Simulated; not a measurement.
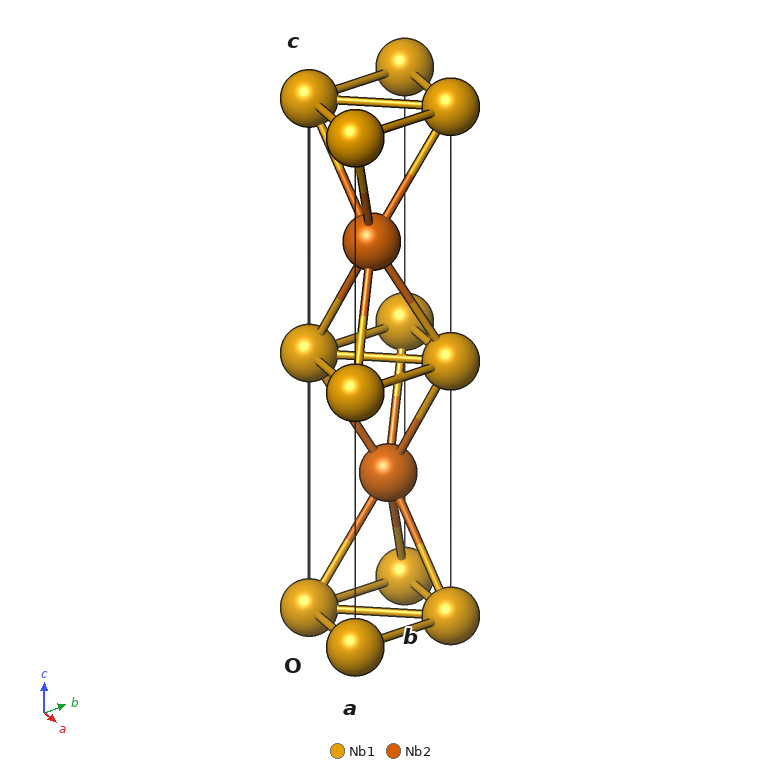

Crystal: Nb, the input geometry of an electronic-structure calculation (not necessarily at equilibrium); the starting structure was generated, so it need not be a known form of this composition. One unit cell; atoms that symmetry makes equivalent share a colour (atoms on faces, edges and corners are repeated). Geometry calculated from the standardised cell; symmetry tolerance 0.002 Å.

a = 2.854 Å, b = 2.854 Å, c = 10.518 Å, α = 90.00°, β = 90.00°, γ = 120.00°; space group No. 194, P6_3/mmc.

One atom of each site: Nb1 (0, 0, 0); Nb2 (1/3, 2/3, 1/4).

> Give the multiplicity, Wyckoff letter and site symmetry of each site.

```
site  Wyckoff  symmetry
 Nb1       2a      -3m.
 Nb2       2c      -6m2
```

> How many free positional parameters does the structure have?

0: Nb1 0, Nb2 0.

Time and hardware: a run of the calculation behind this (4 atoms in its input) needed 53 s on 2 threads of Arm Neoverse V1, with a peak memory of 0.79 GiB. The host was shared, so the time is rough. The program was a development build.
